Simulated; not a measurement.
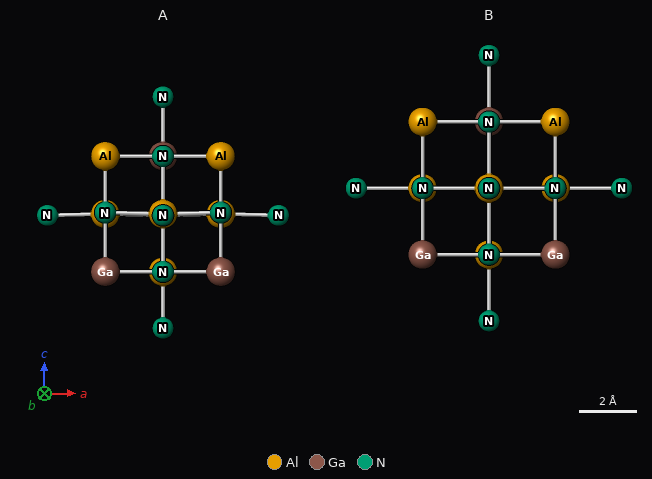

Two geometries of a crystal of Al3GaN4 (a generated structure, set up in I4/mmm) (coarse preliminary run), drawn at one scale. One is the start of a relaxation, the other its converged end. The picture is a ball-and-stick view of the atoms within 5.0 Å of the atom that moves most (axes of the conventional cell (2 times the calculation's cell)), seen along the b axis. Lengths and directions refer to the drawn axes.

Theory: DFT PBE, scalar-relativistic, plane waves, PAW. (plane-wave cutoff 420 eV; k-point mesh 6 × 6 × 6; occupations gaussian; smearing width 0.1 eV; no spin polarisation; cell and atoms relaxed; force threshold 0.04 eV/Å; at most 70 steps)

**Which one is relaxed?**

Structure A is the relaxed one. The largest moves relative to the cell, 0.051 Å, are those of N atoms. Al and Ga stay in place. The volume changes by −34.2 %, with a = b 4.741 → 4.122 Å (−13.0 %), c 9.482 → 8.255 Å (−12.9 %). Some distances before and after: Al–N 2.370 → 2.013 Å, Ga–N 2.370 → 2.061 Å, Al–N 2.370 → 2.061 Å, Ga–N 2.370 → 2.115 Å. Bond angles that change, for instance: N–Al–N 180.0° → 177.2°, Al–N–Al 180.0° → 177.2°. The space group stays I4/mmm (No. 139). Over 6 accepted moves (8 points after the start) the energy falls by 848 meV per atom. The largest force component goes from 0.4 to 0.0047 eV/Å. Pressure: −40.57 GPa at the start and −0.01 GPa at the end. The SCF was repeated twice at an unchanged geometry on a basis and grid sized afresh for the cell, which shifted the energy by 2.7 meV per atom at most. The run took 100 s on 1 thread of Intel(R) Xeon(R) Processor @ 2.50GHz (Skylake/Cascade Lake), on a shared host, peak memory 0.45 GiB.
